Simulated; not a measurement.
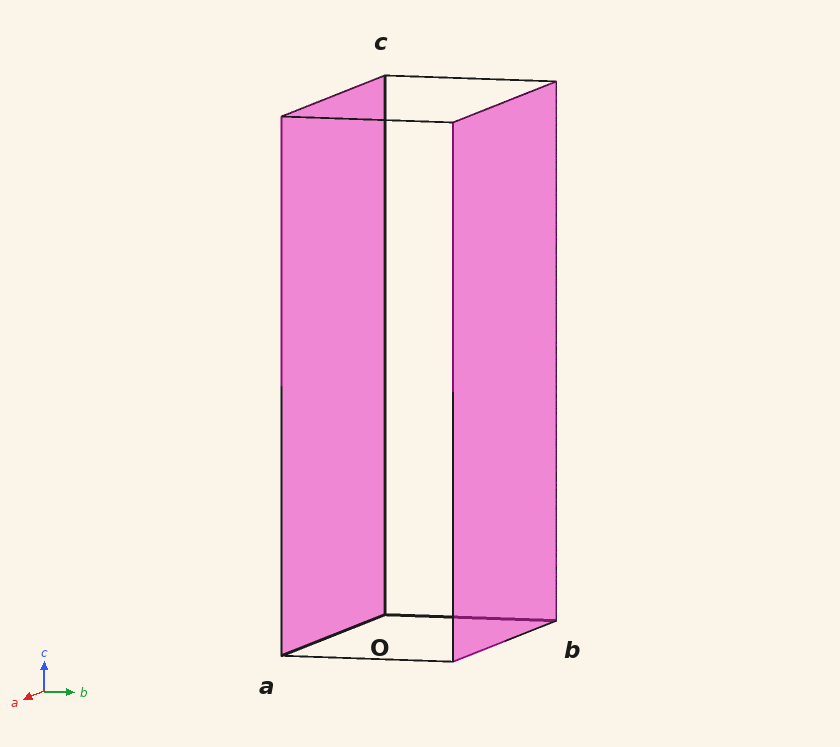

Every member of one family of equally spaced planes, hx + ky + lz = a whole number, that cuts the unit cell is shaded (one member passes through the origin O). Crystal: Ir, the input geometry of an electronic-structure calculation (not necessarily at equilibrium); the starting structure was generated, so it need not be a known form of this composition. Symmetry computed with spglib at a tolerance of 0.002 Å; standard conventional cell.

a = 2.738 Å, b = 2.738 Å, c = 8.952 Å, α = 90.00°, β = 90.00°, γ = 120.00°.

Question: Which (hkl) family is drawn?

Answer: (0 1 0), in four indices (0 1 −1 0); the opposite sign names the same planes. The member next to the origin meets the axes a never, b at 1, c never.

Question: What is the spacing?

Answer: d = 2.371 Å.

Question: The space group is No. 194, P6₃/mmc. How many reflections hkl are equivalent to this one (itself included), and does it occur?

Answer: 6 reflections are equivalent in the Laue class 6/mmm. The space group allows the reflection.

Timing: a run of the calculation behind this (4 atoms in its input) took 20 s of wall time on 2 threads of Intel Xeon Platinum 8259CL (Skylake/Cascade Lake), with a peak memory of 0.63 GiB. The host was shared, so the time is rough. The program was a development build.
